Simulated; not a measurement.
Given this structure, the end point of a relaxation with DFT r2SCAN, scalar-relativistic, plane waves, PAW; the starting structure was generated, so it need not be a known form of this composition, written in its standard cell:

Space group Fm-3m (No. 225). a = 4.535 Å, b = 4.535 Å, c = 4.535 Å, α = 90.00°, β = 90.00°, γ = 90.00°
| atom | site | symmetry | x | y | z |
| --- | --- | --- | --- | --- | --- |
| Zr | 4a | m-3m | 0.0000 | 0.0000 | 0.0000 |

Question: Predict the [111] zone-axis pattern (200 kV, kinematic, B = 0.3 Å²).

Answer: The spots form a hexagonal net with both shortest vectors at d = 1.60 Å, 60.0° apart. They are -2 2 0 and -2 0 2. The pattern has symmetry 6mm. The lattice centring (F) removes all reflections that break h + k = 2n, h + l = 2n.

Strongest reflections with d > 0.80 Å, one of each family (|F|² from tabulated Gaussian fits of the electron scattering factors, times a small damping for the curvature of the Ewald sphere):

```tsv
hkl	d (Å)	I (strongest = 100)
2 0 -2	1.603	100
4 -2 -2	0.926	22
4 0 -4	0.802	14
```

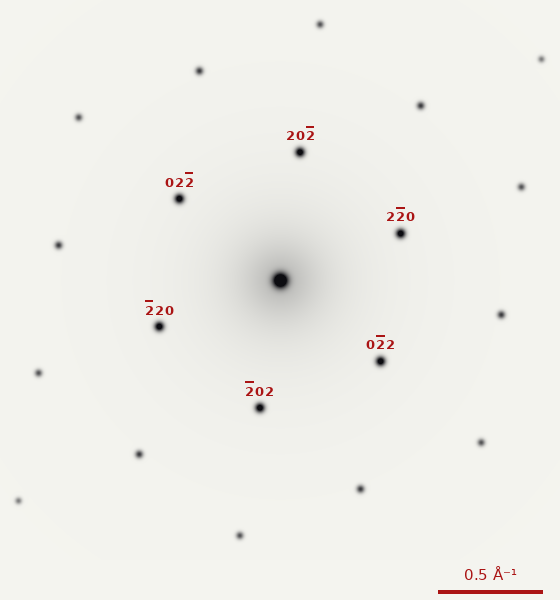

Calculated pattern, seen from the source side with [111] pointing towards the source.

The r2SCAN cell relaxation behind this took 17 s (wall time) on one thread (processor not recorded). The program was a development build.
